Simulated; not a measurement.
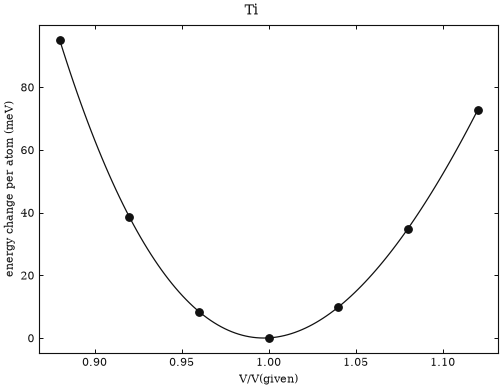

The plot gives the computed energy change per atom against V/V(given) for Ti, space group Fm-3m (No. 225).

The given structure:
```
Ti
1.0
     0.00000    2.07275    2.07275
     2.07275    0.00000    2.07275
     2.07275    2.07275    0.00000
Ti
1
Cartesian
  0.0000 0.0000 0.0000
```

Calculation: plane-wave DFT, scalar-relativistic PAW made under PBE with cores redone for the functional, no dispersion; the given relaxed cell is scaled uniformly, energy at zero smearing counts from the unscaled cell, pressure at the given Fermi-Dirac smearing is positive in compression. Level: revPBE, no spin polarisation.

wave cutoff 420 eV; smearing width 0.1 eV; k mesh 15×15×15.

V(given) is 17.81 Å³/atom.

This calculation gives: equilibrium volume 17.76 Å³/atom and bulk modulus 103 GPa.

Now the level changes from revPBE to LDA, each curve being scaled from that level's own relaxed cell. How do these quantities change?

The equilibrium volume falls from 17.76 to 16.02 Å³/atom (−10 %) and the bulk modulus rises from 103 to 122 GPa (+18 %). As usual, the local density approximation binds more tightly than this gradient-corrected functional.

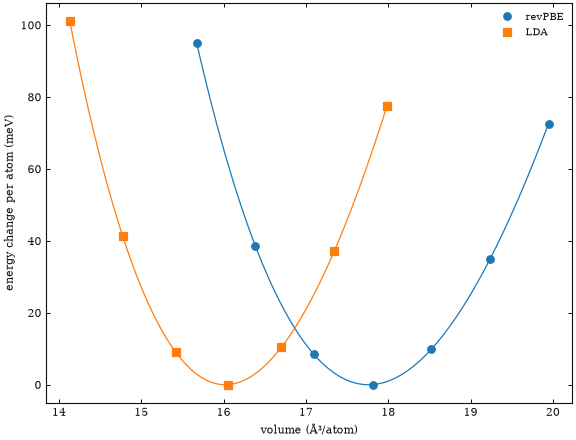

The two results together.

V0 and the bulk modulus come from third-order Birch–Murnaghan fits.

Run times: 14 timed runs behind this needed 0.63 to 1.3 s of wall time each (median 0.76 s), on 2 threads of Arm Neoverse V1 (where recorded). Some hosts were shared, and the program was a development build.
